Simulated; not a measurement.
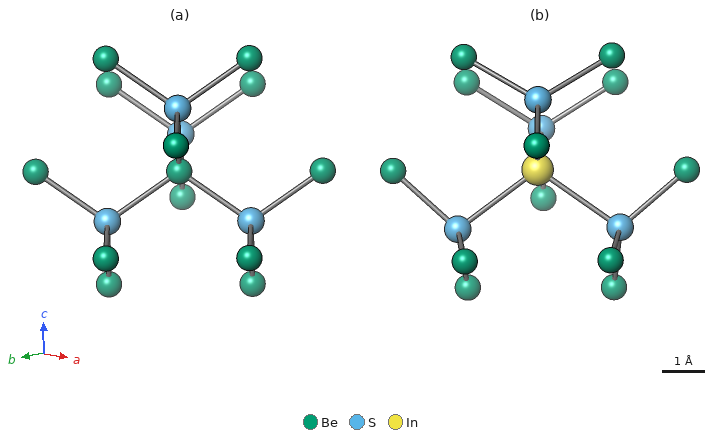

Left: perfect BeS. Right: the same region with one point defect, after relaxing the atoms in a supercell of 64 sites. The picture is a ball-and-stick view of the atoms within 3.8 Å of one point, seen from a free direction.

Method: DFT, PBEsol, PAW, plane waves. Settings: plane-wave cutoff 420 eV; k-point mesh 1 × 1 × 1; mesh shifted by (0.25, 0.25, 0.25); collinear spin. Fermi-Dirac smearing of 0.01 eV. The axes drawn are those of the host's conventional cell.

Q: Which defect is it?

A: A beryllium atom is replaced by indium.

The charge state of the cell is 0.

Q: What does the relaxation do around it?

A: In the host the Be atom has 4 S at 2.09 Å; the In atom ends with 4 S at 2.38 to 2.42 Å. Of the host's atoms, a sulfur atom moves furthest from its site, by 0.32 Å. The In atom itself moves 0.06 Å from where it was put. The cell's net moment is 1.00 μB.

Time and hardware: the run behind this (64 atoms in its input, 3 SCF iterations) took 54 s of wall time on 7 threads of Arm Neoverse V2. The machine was shared, so the time is rough. The program was a development build.
